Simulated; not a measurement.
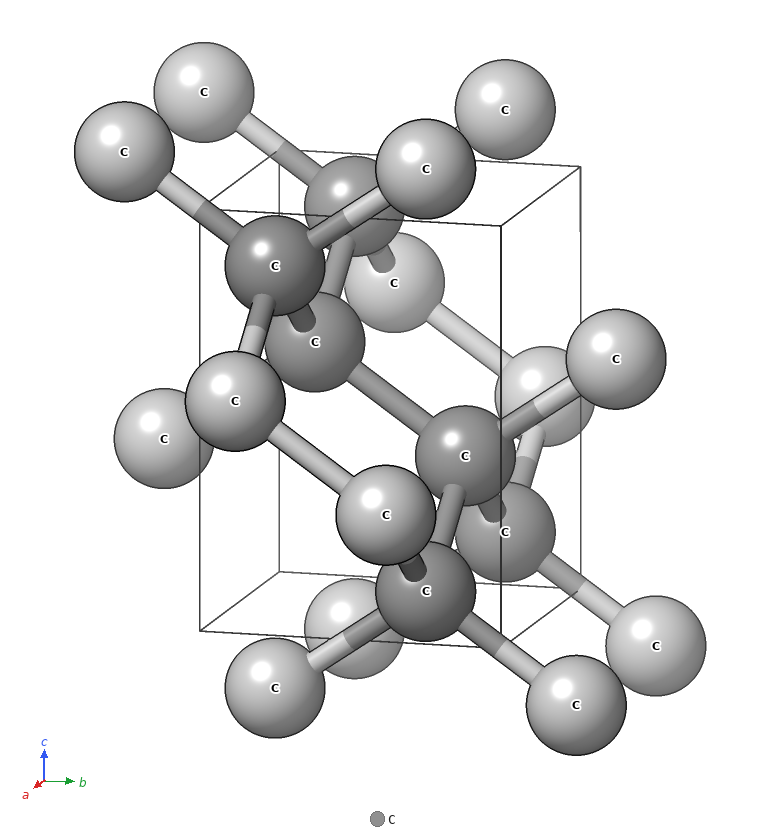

Drawn in the ball-and-stick manner and seen slightly off an axis. The box is the conventional unit cell; atoms on or close to its faces, edges and corners are drawn wherever they repeat. Bonds that leave the box are completed with the atoms at their other ends, in fainter colours.

C, space group Imma (No. 74), a = 2.457 Å, b = 2.578 Å, c = 3.560 Å, α = 90.00°, β = 90.00°, γ = 90.00°. Starting structure: a structure type filled with this element by a generator (whether the element takes this form wasn't checked). The cell was then strained or its atoms displaced on purpose. It went into a calculation with the program.

This one geometry was computed with an electronic-structure code (DFT, plane waves, PAW) at three levels of theory: r2SCAN, HSE06 and PBE. It was relaxed with r2SCAN and then strained.

**Which level gives the highest pressure at this volume, and what does that say about its equilibrium volume?**

Highest: PBE (5.4 GPa), which points to the largest equilibrium volume. Lowest, with the smallest volume: HSE06 (-4.6 GPa). Levels within 0.5 GPa of each other can't be told apart.

**How does the band gap change with the level of theory?**

PBE: a gap of 3.78 eV, indirect; r2SCAN: a gap of 4.00 eV, indirect; HSE06: a gap of 4.92 eV, indirect.

**Collect the results in a table.**

| level | cutoff (eV) | k-mesh of the run's cell | gap (eV) | pressure (GPa) |
| --- | --- | --- | --- | --- |
| r2SCAN | 500 | 12×12×12 | 4.00 | 1.2 |
| HSE06 | 420 | 8×8×8 | 4.92 | -4.6 |
| PBE | 420 | 12×12×12 | 3.78 | 5.4 |

Gaps are taken on the k-mesh, the band path or extra points of each run.

Wall-clock times with 2 atoms in the input: PBE single point, 0.67 s; r2SCAN single point, 1.2 s; HSE06 single point, 8.2 s. They ran on 4 threads (processor not recorded). The times give a sense of scale, and aren't a controlled comparison. The program was a development build.
